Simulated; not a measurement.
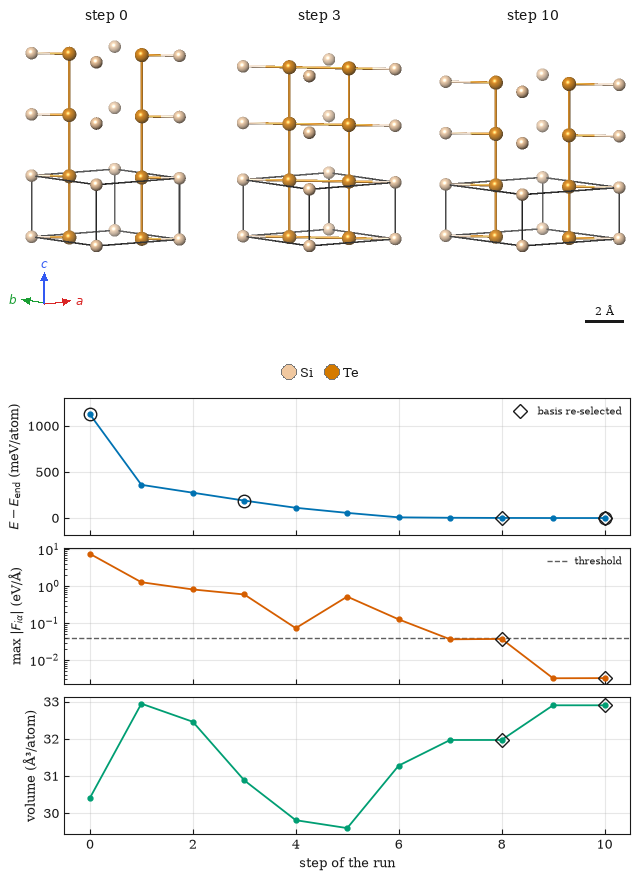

Frames of a relaxation of a crystal of SiTe₂ (a generated structure, set up in Cmmm) (coarse preliminary run), marked on the history of the run. Style: ball-and-stick. Shown: the cell of the calculation, repeated 1 × 1 × 3 with one cell outlined, from a free direction.

Level of theory: DFT PBE, scalar-relativistic, plane waves, PAW. (plane-wave cutoff 420 eV; k-point mesh 4 × 4 × 6; occupations gaussian; smearing width 0.1 eV; no spin polarisation; cell and atoms relaxed; force threshold 0.04 eV/Å; at most 70 steps)

**What happens along the run?**

The largest moves relative to the cell, 0.32 Å, are those of Te atoms. Si stays in place. The drawn cell changes as follows: a = b 5.278 → 6.031 Å (+14.3 %), c 3.317 → 2.782 Å (−16.1 %), γ 99.1° → 102.8°; the volume changes by +8.2 %. Near-neighbour distances that change, for instance: Si–Te 2.045 → 2.724 Å, Te–Te 3.317 → 2.782 Å, Si–Si 3.317 → 2.782 Å, Te–Te 3.426 → 3.836 Å. The space group stays Cmmm (No. 65). The energy falls by 1126 meV per atom in 8 accepted moves (10 points after the start). Largest force component: 7.6 eV/Å at the start, 0.0033 eV/Å at the end. Pressure: 25.84 GPa at the start and −0.13 GPa at the end. At 2 points the geometry stayed and the basis and grid were re-selected for the new cell (energy shift of 1.9 meV per atom at most each time). Energy changes below include the shifts from bases selected anew. From step 0 to 3: Te atoms move most (0.41 Å), volume +1.6 %, energy −937 meV per atom. From step 3 to 10: Te atoms move most (0.14 Å), volume +6.5 %, energy −189 meV per atom.

Timing: a run of the PBE cell relaxation behind this (3 atoms in its input) took 63 s of wall time on one thread of Intel Xeon Platinum 8259CL (Skylake/Cascade Lake), with a peak memory of 0.59 GiB. Command: `dft run input.yaml --threads 1 --pin off --max-ram 2560MiB --backend cpu --events-out ev --progress --plain --runs-dir out`. The host was shared, so the time is rough. The program was a development build.
